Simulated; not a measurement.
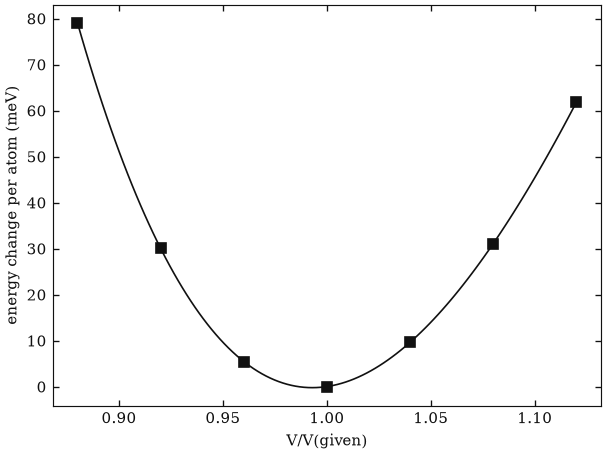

The picture above shows the energy change per atom against V/V(given) for Bi, space group Fm-3m (No. 225).

The given structure:
```
CELL_PARAMETERS angstrom
0.00000 2.54000 2.54000
2.54000 0.00000 2.54000
2.54000 2.54000 0.00000
ATOMIC_POSITIONS crystal
Bi 0.00000 0.00000 0.00000
```

Calculation: plane-wave DFT, scalar-relativistic PAW made under PBE with cores redone for the functional, no dispersion; the given relaxed cell is scaled uniformly, energy at zero smearing counts from the unscaled cell, pressure at the given Fermi-Dirac smearing is positive in compression. Level: RPBE, no spin polarisation.

| setting | value |
| --- | --- |
| wave cutoff | 420 eV |
| smearing width | 0.1 eV |
| k mesh | 12×12×12 |

V(given) is 32.77 Å³/atom.

From this curve and the settings, what does the calculation give for the pressure at the same points?

The pressure falls from 7.77 GPa at V/V(given) 0.88 to −4.17 GPa at 1.12, and changes sign near 1.00.

| V/V(given) | pressure (GPa) |
| --- | --- |
| 0.88 | 7.77 |
| 0.92 | 4.45 |
| 0.96 | 1.84 |
| 1.00 | −0.23 |
| 1.04 | −1.86 |
| 1.08 | −3.15 |
| 1.12 | −4.17 |

Run times: 7 timed runs behind this (RPBE equation of state) took 0.77 to 1.3 s of wall time each (median 0.9 s), on 2 threads of Intel Xeon Platinum 8488C (Sapphire Rapids). The hosts were shared, so the times are rough. The program was a development build.
